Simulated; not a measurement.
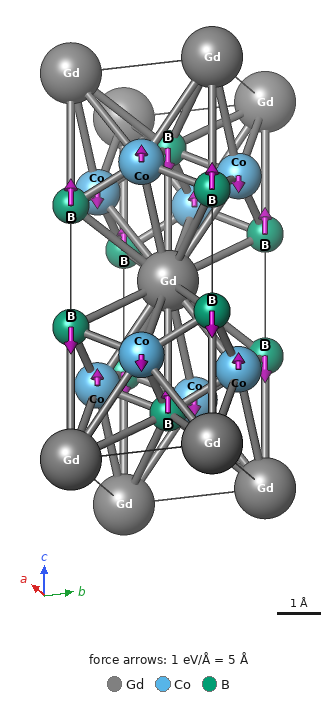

A changed version of a crystal of GdCo2B2 (built on the ThCr2Si2 type), with the computed forces as purple arrows. Besides, the cell is strained by +2.0 % along a and none across it (volume +2.0 %). A ball-and-stick model of the conventional cell (2 times the calculation's cell), seen from a free direction. Lengths and directions refer to the drawn axes.

Computed with DFT r2SCAN, scalar-relativistic, plane waves, PAW. (plane-wave cutoff 500 eV; k-point mesh 12 × 12 × 12; occupations gaussian; smearing width 0.05 eV; collinear spin)

**Describe the distortion and the response.**

The atoms keep their fractional coordinates. No relaxation follows. Some distances before and after: B–Co 1.978 → 1.978 to 2.009 Å, B–Gd 2.925 → 2.947 Å, Co–Gd 2.977 → 2.977 to 2.998 Å. The space group (tolerance 0.01 Å) goes from I4/mmm (No. 139) to Immm (No. 71). Energy change: +5.8 meV per atom. The pressure goes from −0.1 to −4.0 GPa. The principal stresses (compression positive) are −2.1 GPa along c, −2.3 GPa along b, −7.5 GPa along a. The largest forces, 0.14 eV/Å, act on 2 B atoms of the calculation's cell. The absolute magnetisation per cell goes from 7.44 to 7.45 μB (net moment 7.08 and 7.08 μB). It is metallic before and after.

Wall time of the runs with 5 atoms in the input: r2SCAN single point, 1.7 min; r2SCAN fixed-volume relaxation, 2.2 min. They ran on 4 threads of Arm Neoverse V2. Launch command: `dft run input.yaml --threads 4 --pin off --max-ram 8192MiB --backend cpu --events-out ev --progress --plain --runs-dir out`. The times give a sense of scale, and aren't a controlled comparison. The hosts were shared, and the program was a development build.
